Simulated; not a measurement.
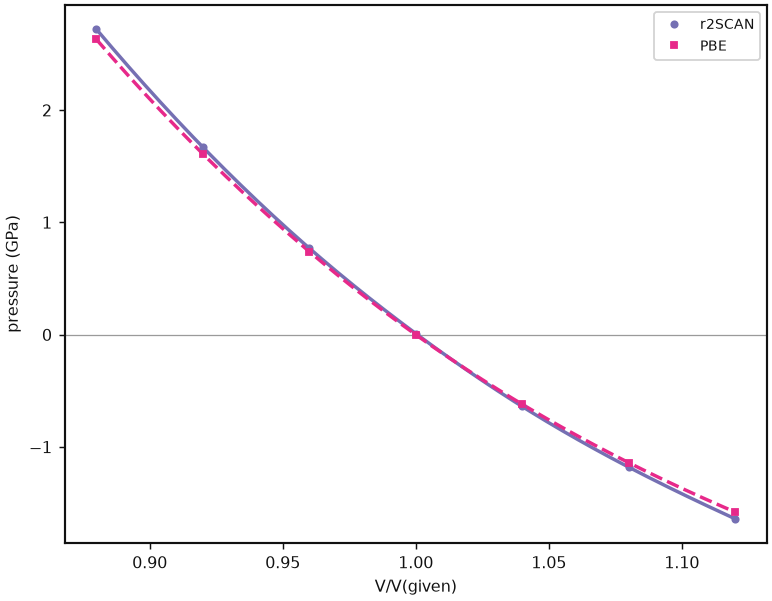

The plot gives the computed pressure against V/V(given), with one curve for each functional, for Ca (space group P6/mmm).

Calculation: plane-wave DFT, scalar-relativistic PAW made under PBE with cores redone for the functional, no dispersion; the given relaxed cell is scaled uniformly, energy at zero smearing counts from the unscaled cell, pressure at the given Fermi-Dirac smearing is positive in compression. All runs: no spin polarisation.

smearing width 0.1 eV; k mesh 7×7×10.

Settings that differ: r2SCAN: wave cutoff 500 eV; PBE: wave cutoff 420 eV; V(given) differs: r2SCAN 43.60 Å³/atom, PBE 42.71 Å³/atom.

Give the values behind the plot as a table.

r2SCAN:
```csv
V/V(given),pressure (GPa)
0.88,2.72
0.92,1.67
0.96,0.77
1.00,0.01
1.04,-0.64
1.08,-1.18
1.12,-1.64
```

PBE:
```csv
V/V(given),pressure (GPa)
0.88,2.63
0.92,1.61
0.96,0.74
1.00,0.00
1.04,-0.62
1.08,-1.14
1.12,-1.58
```

Time and hardware: 14 timed runs behind this (inputs of 3 atoms) took 6.9 to 39 s of wall time each (median 19 s), on one thread of Intel Xeon Platinum 8259CL (Skylake/Cascade Lake). The hosts were shared, and the program was a development build.
